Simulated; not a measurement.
## Electronic structure of ZrO$_{5}$ in real space

Input

```
crystal:
  lattice:
    - [4.2896236192, 0.0, 0.0]
    - [-2.1448118096, 3.7149230269, 0.0]
    - [0.0, 0.0, 5.6262913359]
  atoms:
    - { symbol: Zr, position: [0.0, 0.0, 0.0] }
    - { symbol: O, position: [0.5, 0.0, 0.0] }
    - { symbol: O, position: [0.0, 0.5, 0.0] }
    - { symbol: O, position: [0.5, 0.5, 0.0] }
    - { symbol: O, position: [0.0, 0.0, 0.3878880225], spin: 0.38 }
    - { symbol: O, position: [0.0, 0.0, 0.6121119775], spin: 0.38 }
basis:
  ecutwfc: 420
kpoints:
  mp_grid: { grid: [12, 12, 8] }
  band_path:
    path:
      - [[0.0, 0.0, 0.0], [0.5, 0.0, 0.0], [0.33333333, 0.33333333, 0.0], [0.0, 0.0, 0.0], [0.0, 0.0, 0.5], [0.5, 0.0, 0.5], [0.33333333, 0.33333333, 0.5], [0.0, 0.0, 0.5]]
      - [[0.5, 0.0, 0.5], [0.5, 0.0, 0.0]]
      - [[0.33333333, 0.33333333, 0.5], [0.33333333, 0.33333333, 0.0]]
    npoints: 14
hamiltonian:
  xc: pbe
scf:
  occupations: { method: gaussian, width: 0.1 }
  n_extra_bands: 15
output:
  forces: true
  stress: true
  eigenvalues: true
  populations: true
  dos: { projected: true, de: 0.02, nscf_kmesh: { grid: [15, 15, 10] } }
  bader: true
  write_density: true
  write_potential: true
  elf: true
  volumetric_format: npy
magnetization:
  spin_polarized: true
checkpoint:
  read: start.run
  write: ck
  compress: false
  write_wavefunctions: false
  write_every: 100000
```

Command:

```sh
dft run input.yaml --threads 1 --pin off --max-ram 2560MiB --backend cpu --events-out ev --progress --plain --runs-dir out
```

Below, planes, directions and counts refer to the conventional cell (a = 4.29 Å, b = 4.29 Å, c = 5.63 Å, α = 90.00°, β = 90.00°, γ = 120.00°).

Space group P6/mmm; a structure generated by program, which may or may not match a known phase; spin-polarised.

Method: DFT PBE, scalar-relativistic, plane waves, PAW.

Core electrons are frozen (PAW), and the valence fields are smoothed inside the atomic spheres.

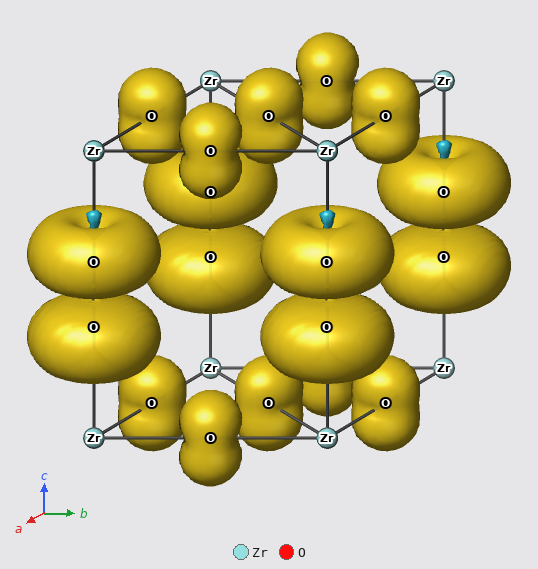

Figure 1. Isosurfaces of the spin density (up minus down) at +0.01 (yellow) and −0.01 e/Å³ (cyan), seen at an oblique angle. Sticks mark near contacts.

> Which atoms carry the moments, and with what signs?

The largest spin moments sit on O: +0.3 μB (×2) in one cell of 6 atoms: parallel main moments (a ferromagnetic arrangement) in this solution. The cell of the calculation (6 atoms) carries 1.3 μB of net spin moment.

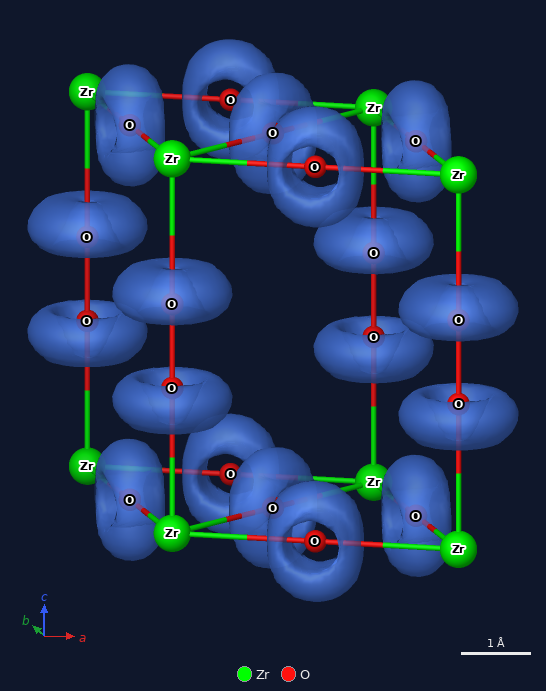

Figure 2. Isosurface of the electron localisation function at 0.8 (blue), seen slightly off an axis. Only the valence region is drawn (cores and ρ < 0.01 e/Å³ removed). Sticks mark near contacts.

> Where are the electrons localised?

The ELF exceeds this value in five regions wrapped around O (the valence shell of each), counted in one cell of 6 atoms. Any copies at cell faces, edges or corners count once. Along the contacts the grid gives the following. O–O (1.26 Å): the ELF peaks at about 0.80 between the atoms. Zr–O (2.14 Å): the ELF peaks at about 0.85 in the valence shell of O, 0.6 Å from its nucleus, and drops to about 0.15 between the two atoms; no shared electron pair shows on this line.

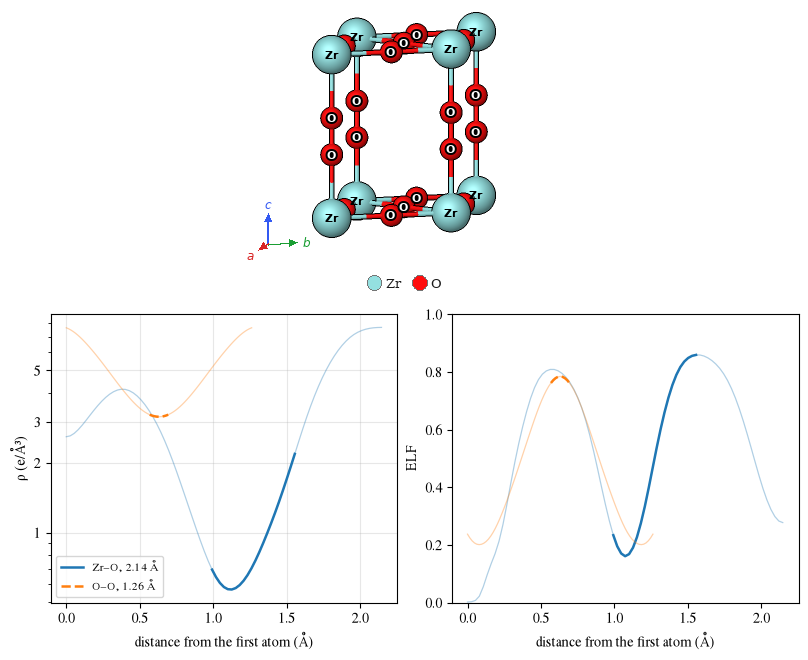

Figure 3. Valence charge density (pseudo) and ELF along straight lines between neighbouring atoms. Thin, pale parts lie inside the atomic spheres. The structure is drawn too.

> What can be read from the curves?

Zr–O (2.14 Å): ρ at the midpoint is about 0.58 e/Å³; the ELF peaks at about 0.85 in the valence shell of O, 0.6 Å from its nucleus, and drops to about 0.15 between the two atoms (no shared electron pair shows on this line).
O–O (1.26 Å): the density is about 3.2 e/Å³ at the midpoint; the ELF peaks at about 0.80 between the atoms.

> Metal or insulator at this level of theory?

It is metallic or semimetallic at this level of theory: no gap opens.

> Which way does charge flow, and how much by Bader's partition?

Electrons move from Zr towards O. Bader charges: Zr +2.62 and O −0.69 to −0.27 e.

Run time: the run behind this (6 atoms in its input, 2 SCF iterations) took 2.1 min of wall time on one thread of Arm Neoverse V1, with a peak memory of 0.67 GiB. The host was shared, and the program was a development build.
